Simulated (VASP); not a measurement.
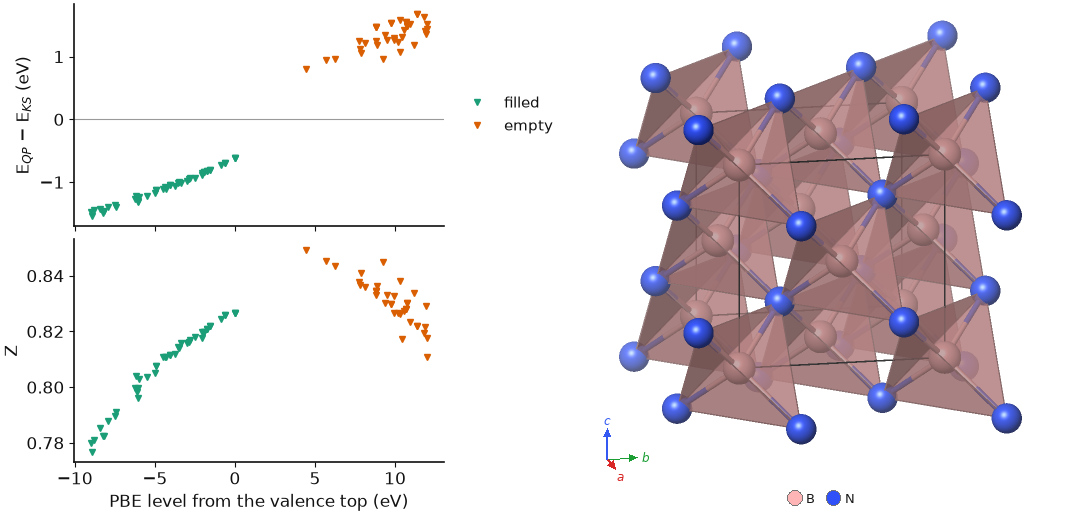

Quasiparticle corrections against the Kohn-Sham levels, at the k points for which they were computed, with the renormalisation factor Z below. The structure is drawn too.

Calculation on BN, space group F-43m, 2 atoms in the cell, zincblende type; a = 2.55 Å, b = 2.55 Å, c = 2.55 Å, α = 60.00°, β = 60.00°, γ = 60.00°.

Computed with VASP: G0W0 on PBE, plane waves, PAW, 6×6×6 k mesh, 500 eV cutoff, Gaussian smearing of 0.01 eV.

Question: What are the Kohn-Sham and quasiparticle gaps on the mesh?

Answer: The gap on the mesh goes from 4.47 eV in PBE to 5.89 eV, an opening of 1.43 eV before rounding.

Question: What is Z at the band edges?

Answer: Z is 0.83 at the valence top and 0.85 at the conduction bottom.

These values hold for 35 empty bands and a screening cutoff of 120 eV on this mesh, not for the basis limit.
